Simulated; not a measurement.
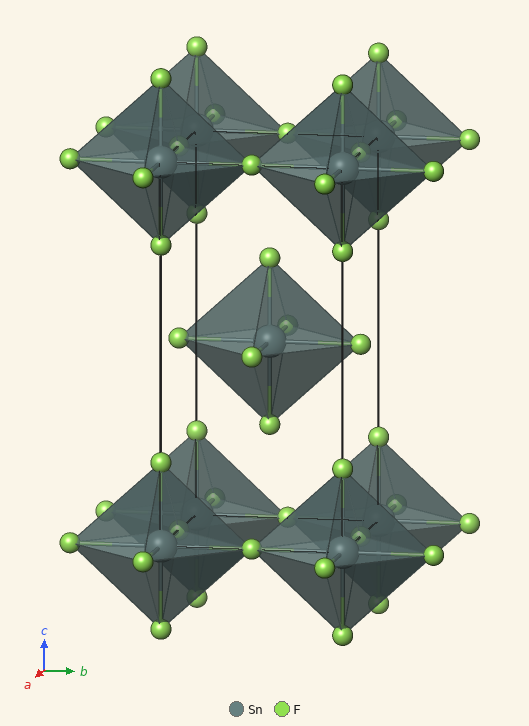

A polyhedral rendering, viewed slightly off an axis. The conventional unit cell is outlined; an atom on or near a face, edge or corner is repeated at each equivalent position. A few atoms beyond the faces are included.

SnF₄, space group I4/mmm (No. 139), a = 4.161 Å, b = 4.161 Å, c = 8.761 Å, α = 90.00°, β = 90.00°, γ = 90.00°. The starting point was a structure type known for this compound. Earlier steps of the study, as a rule a relaxation of our own, may have changed the cell and positions, so they can lie some per cent off the listed ones. It went into a calculation with the program.

This one geometry was computed with an electronic-structure code (DFT, plane waves, PAW) at six levels of theory: PBEsol, PBE, r2SCAN, PBE with spin-orbit coupling, LDA and HSE06.

Which level gives the highest pressure at this volume, and what does that say about its equilibrium volume?

Answer. Highest: PBE (0.0 GPa) and PBE with spin-orbit coupling (0.0 GPa), which points to the largest equilibrium volume. Lowest, with the smallest volume: LDA (-7.1 GPa). Levels within 0.5 GPa of each other can't be told apart.

How does the band gap change with the level of theory?

Answer. LDA: a gap of 3.03 eV on the k-mesh; PBEsol: a gap of 3.17 eV on the k-mesh; PBE: a gap of 3.25 eV, indirect; PBE with spin-orbit coupling: a gap of 3.26 eV on the k-mesh; r2SCAN: a gap of 3.97 eV on the k-mesh; HSE06: a gap of 5.40 eV on the k-mesh.

Collect the results in a table.

Answer.
| level | cutoff (eV) | k-mesh of the run's cell | gap (eV) | pressure (GPa) |
| --- | --- | --- | --- | --- |
| PBEsol | 420 | 10×10×10 | 3.17 | -3.3 |
| PBE | 420 | 10×10×10 | 3.25 | 0.0 |
| r2SCAN | 500 | 10×10×10 | 3.97 | -5.1 |
| PBE with spin-orbit coupling | 420 | 10×10×10 | 3.26 | 0.0 |
| LDA | 420 | 10×10×10 | 3.03 | -7.1 |
| HSE06 | 420 | 6×6×6 | 5.40 | -4.9 |

Gaps are taken on the k-mesh, the band path or extra points of each run.

Wall time of the runs with 5 atoms in the input: PBEsol single point, 2.1 s; LDA single point, 2.3 s; r2SCAN single point, 4.6 s; PBE single point, 14 s; PBE single point with spin-orbit coupling, 15 s; HSE06 single point, 30 s. They ran on 4 threads of Intel Xeon 6975P-C (Granite Rapids). Launch command: `dft run input.yaml --threads 4 --pin off --max-ram 7168MiB --backend cpu --events-out ev --progress --plain --runs-dir out`. The times give a sense of scale, and aren't a controlled comparison. The hosts were shared, and the program was a development build.
